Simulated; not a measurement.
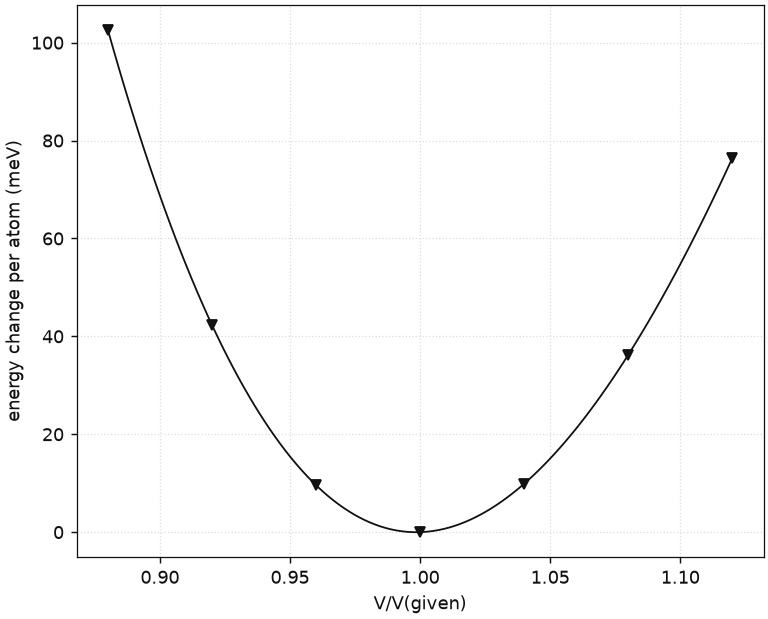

The figure shows the energy change per atom against V/V(given) for Ta, space group Fd-3m (No. 227).

The given structure:
```xyz
2
Lattice="0.0000 3.0725 3.0725 3.0725 0.0000 3.0725 3.0725 3.0725 0.0000" Properties=species:S:1:pos:R:3 pbc="T T T"
Ta    0.7681    0.7681    0.7681
Ta    5.3769    5.3769    5.3769
```

Method: plane-wave DFT, scalar-relativistic PAW made under PBE with cores redone for the functional, no dispersion; the given relaxed cell is scaled uniformly, energy at zero smearing counts from the unscaled cell, pressure at the given Fermi-Dirac smearing is positive in compression. Level: revPBE, no spin polarisation.

wave cutoff 420 eV; smearing width 0.1 eV; k mesh 10×10×10.

V(given) is 29.01 Å³/atom.

From this curve and the settings, what does the calculation give for the pressure at the same points?

The pressure falls from 10.54 GPa at V/V(given) 0.88 to −6.19 GPa at 1.12, and changes sign near 1.00.

| V/V(given) | pressure (GPa) |
| --- | --- |
| 0.88 | 10.54 |
| 0.92 | 6.41 |
| 0.96 | 2.94 |
| 1.00 | 0.04 |
| 1.04 | −2.41 |
| 1.08 | −4.47 |
| 1.12 | −6.19 |

Cost: 7 timed runs behind this (revPBE equation of state; inputs of 2 atoms) took 0.88 to 1.6 s of wall time each (median 1.1 s), on 2 threads of Arm Neoverse V2. The hosts were shared, and the program was a development build.
